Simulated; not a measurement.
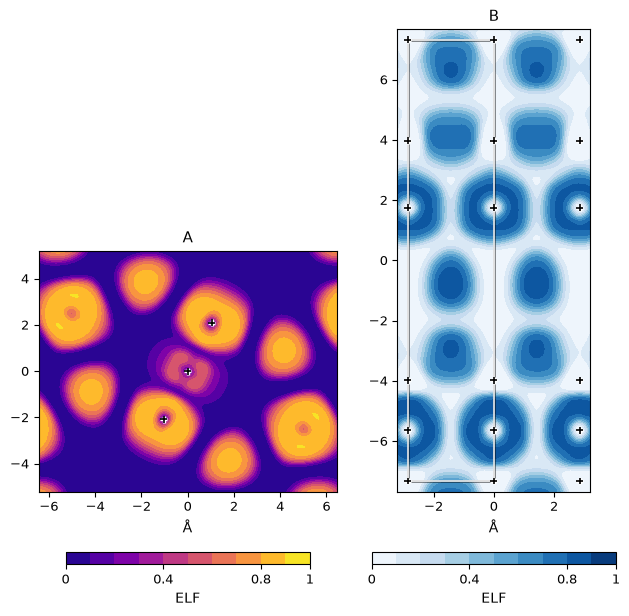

The electron localisation function of 2 systems, each on a plane through atoms (crosses mark nuclei in the plane).

Computed with an electronic-structure code, DFT r2SCAN, scalar-relativistic, plane waves, PAW.

System 1: Be3N2, the (100) plane of the conventional cell. Space group R3m; a generated structure, not necessarily the stable one; computed pressure about −3 GPa in this cell.

```cif
data_structure
_symmetry_space_group_name_H-M 'P 1'
_symmetry_Int_Tables_number 1
_cell_length_a 2.8484
_cell_length_b 2.8484
_cell_length_c 14.6530
_cell_angle_alpha 90.000
_cell_angle_beta 90.000
_cell_angle_gamma 120.000
_cell_volume 102.96
loop_
_atom_site_label
_atom_site_type_symbol
_atom_site_fract_x
_atom_site_fract_y
_atom_site_fract_z
_atom_site_occupancy
Be1 Be 0.66667 0.33333 0.25327 1
Be2 Be 0.33333 0.66667 0.58660 1
Be3 Be 0.00000 0.00000 0.91993 1
Be4 Be 0.00000 0.00000 0.14860 1
Be5 Be 0.66667 0.33333 0.48193 1
Be6 Be 0.33333 0.66667 0.81527 1
Be7 Be 0.66667 0.33333 0.02374 1
Be8 Be 0.33333 0.66667 0.35708 1
Be9 Be 0.00000 0.00000 0.69041 1
N1 N 0.00000 0.00000 0.03521 1
N2 N 0.66667 0.33333 0.36854 1
N3 N 0.33333 0.66667 0.70187 1
N4 N 0.33333 0.66667 0.20596 1
N5 N 0.00000 0.00000 0.53929 1
N6 N 0.66667 0.33333 0.87262 1
```

System 2: Cs2PdCl4, the (111) plane of the conventional cell. Space group I4/mmm; a generated structure, not necessarily the stable one.

```cif
data_structure
_symmetry_space_group_name_H-M 'P 1'
_symmetry_Int_Tables_number 1
_cell_length_a 7.6714
_cell_length_b 7.6714
_cell_length_c 9.4496
_cell_angle_alpha 90.000
_cell_angle_beta 90.000
_cell_angle_gamma 90.000
_cell_volume 556.12
loop_
_atom_site_label
_atom_site_type_symbol
_atom_site_fract_x
_atom_site_fract_y
_atom_site_fract_z
_atom_site_occupancy
Cs1 Cs 0.00000 0.50000 0.25000 1
Cs2 Cs 0.50000 0.00000 0.75000 1
Cs3 Cs 0.50000 0.00000 0.25000 1
Cs4 Cs 0.00000 0.50000 0.75000 1
Pd1 Pd 0.00000 0.00000 0.00000 1
Pd2 Pd 0.50000 0.50000 0.50000 1
Cl1 Cl 0.21486 0.21486 0.00000 1
Cl2 Cl 0.71486 0.71486 0.50000 1
Cl3 Cl 0.28514 0.28514 0.50000 1
Cl4 Cl 0.78514 0.78514 0.00000 1
Cl5 Cl 0.78514 0.21486 0.00000 1
Cl6 Cl 0.28514 0.71486 0.50000 1
Cl7 Cl 0.21486 0.78514 0.00000 1
Cl8 Cl 0.71486 0.28514 0.50000 1
```

**Which map belongs to which system?**

Panel A is system 2, Cs2PdCl4: the plane holds Pd and Cl. Pd–Cl (2.33 Å): the ELF peaks at about 0.85 in the valence shell of Cl, 0.8 Å from its nucleus, and is about 0.35 at the midpoint. Panel B is system 1, Be3N2: the plane holds Be and N. Be–N (1.66 Å): the ELF peaks at about 0.85 in the valence shell of N, 0.7 Å from its nucleus, and is about 0.85 at the midpoint.

Of two timed runs behind this (r2SCAN single point; inputs of 5 to 7 atoms), the shorter took 1.8 min of wall time and the longer 3.5 min, on one thread of Arm Neoverse V2. Launch command: `dft run input.yaml --threads 1 --pin off --max-ram 2560MiB --backend cpu --events-out ev --progress --plain --runs-dir out`. The hosts were shared, so the times are rough. The program was a development build.
